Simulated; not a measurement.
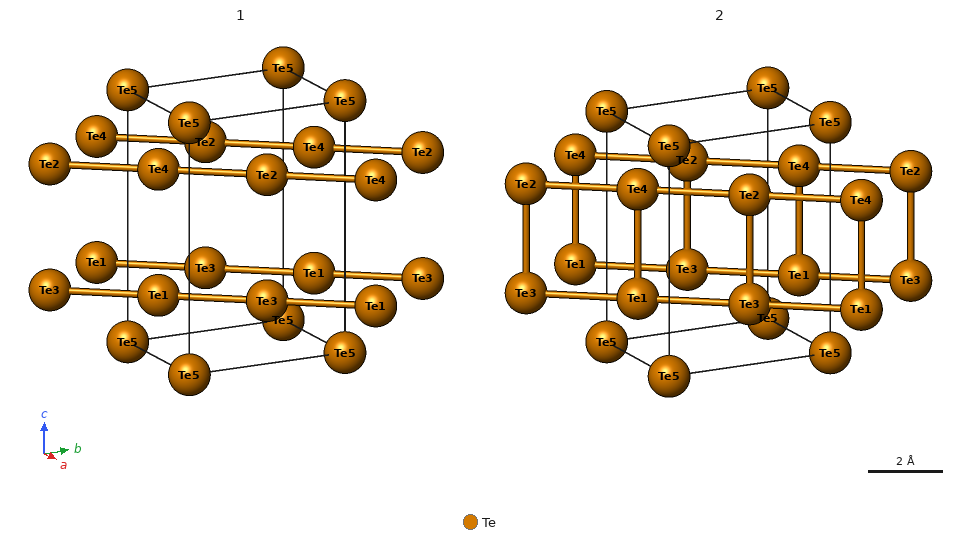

Two geometries of solid Te (built on the K_65 type), drawn at one scale. One is the start of a relaxation, the other its converged end. A ball-and-stick model of the cell of the calculation, seen slightly off an axis.

Theory: DFT PBE, scalar-relativistic, plane waves, PAW. Set-up: plane-wave cutoff 420 eV; k-point mesh 8 × 8 × 6; occupations gaussian; smearing width 0.1 eV; no spin polarisation; cell and atoms relaxed; force threshold 0.01 eV/Å; at most 80 steps.

**Which geometry has the lower energy?**

Structure 2 is the relaxed one. Case: K type (Cmmm, No. 65). The largest moves relative to the cell, 0.084 Å, are those of Te1, Te2, Te3 and Te4. Te1 goes along +c. Cell: a = b 5.502 → 5.751 Å (+4.5 %), c 6.923 → 6.333 Å (−8.5 %), γ 112.4° → 113.6°. Volume −0.9 %. Near-neighbour distances that change, for instance: Te1–Te4 3.461 → 2.998 Å, Te1–Te3 3.062 → 3.151 Å. The space group stays Cmmm (No. 65). Over 5 accepted moves (7 points after the start) the energy falls by 62.7 meV per atom. Largest force component: 0.36 eV/Å at the start, 0.0026 eV/Å at the end. The pressure goes from −0.33 to 0.01 GPa. The line search rejected the trial step at point 2 of the run, counted from 0. At 1 point the geometry stayed and the basis and grid were re-selected for the new cell (energy shift of less than 0.05 meV per atom at most each time).

The PBE cell relaxation behind this (5 atoms in its input) took 5.9 min on one thread (processor not recorded). The program was a development build.
